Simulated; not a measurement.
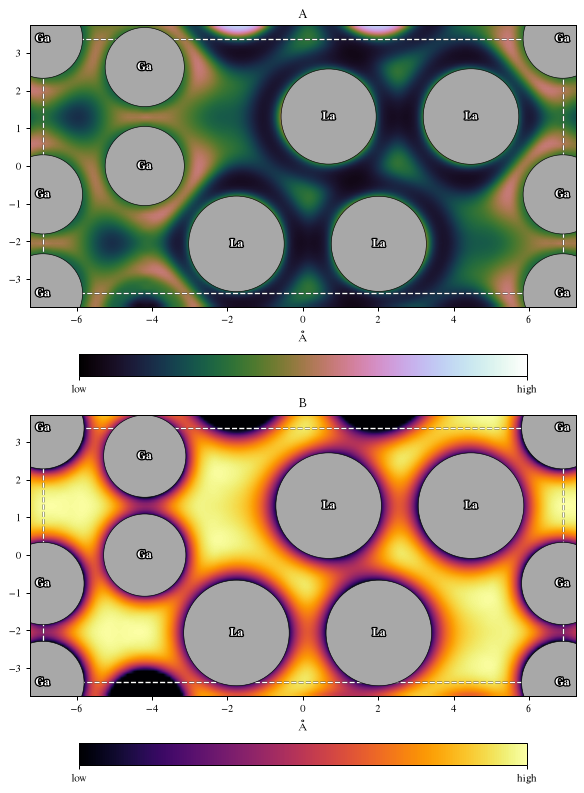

LaGa: 2 fields on the (100) plane of the conventional cell, with unlabelled colour scales. Grey discs cover the atomic cores.

Space group Cmcm; built by placing these elements on a known structure type; computed pressure about 3 GPa in this cell.

These are results of an electronic-structure code, DFT, PAW plane waves, PBE, not measurements.

> Match the panels to the quantities (electron localisation function and electrostatic potential energy of an electron).

Panel A: electron localisation function. Panel B: electrostatic potential energy of an electron (low next to the atoms, rising into the space between them). From the grid: Ga–Ga (2.63 Å): the ELF reaches about 0.55 near the midpoint. Ga–Ga (2.80 Å): the ELF reaches about 0.50 near the midpoint.

Timing: the run behind this (8 atoms in its input) took 2.9 min on one thread (processor not recorded). The program was a development build.
